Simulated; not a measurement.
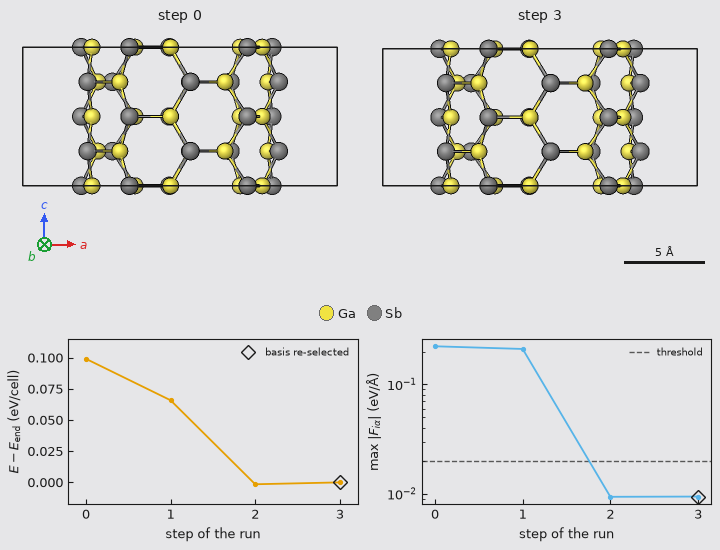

First and last geometry of a relaxation of a wire of composition GaSb, with the history of the run. The picture is a ball-and-stick view of the 2 repeat of the cell, with the vacuum cut short, seen along the b axis.

Case: (5,5) tube.

Method: DFT PBE, scalar-relativistic, plane waves, PAW. Settings: plane-wave cutoff 420 eV; k-point mesh 1 × 1 × 11; occupations gaussian; smearing width 0.05 eV; no spin polarisation; cell relaxed at fixed a, b, alpha, beta, gamma; force threshold 0.02 eV/Å; at most 45 steps.

What do the curves and the structures tell?

Answer. It converged. The energy falls by 99.1 meV per cell of the calculation in 2 accepted moves (3 points after the start). The largest force component goes from 0.22 to 0.0094 eV/Å. The SCF was repeated once at an unchanged geometry on a basis and grid sized afresh for the cell, which shifted the energy by 1.5 meV per cell of the calculation at most. The largest moves relative to the structure's centre, 0.11 Å, are those of Sb atoms. Largest moves by element: Sb 0.11 Å, Ga 0.06 Å. Along the periodic axis the drawn cell goes c 8.751 → 8.647 Å (−1.2 %). Near-neighbour distances that change, for instance: Ga–Sb 2.599 → 2.623 Å, Ga–Sb 2.619 → 2.632 Å. Among the angles between lasting bonds that change: Sb–Ga–Sb 113.3° → 110.5°, Ga–Sb–Ga 113.3° → 110.5°.

Timing: the PBE cell relaxation behind this (20 atoms in its input) took 4.8 min (wall time) on 4 threads of Arm Neoverse V1, with a peak memory of 6.5 GiB. The command was `dft run input.yaml --threads 4 --pin off --max-ram 11264MiB --backend cpu --events-out ev --progress --plain --runs-dir out`. The host was shared, so the time is rough. The program was a development build.
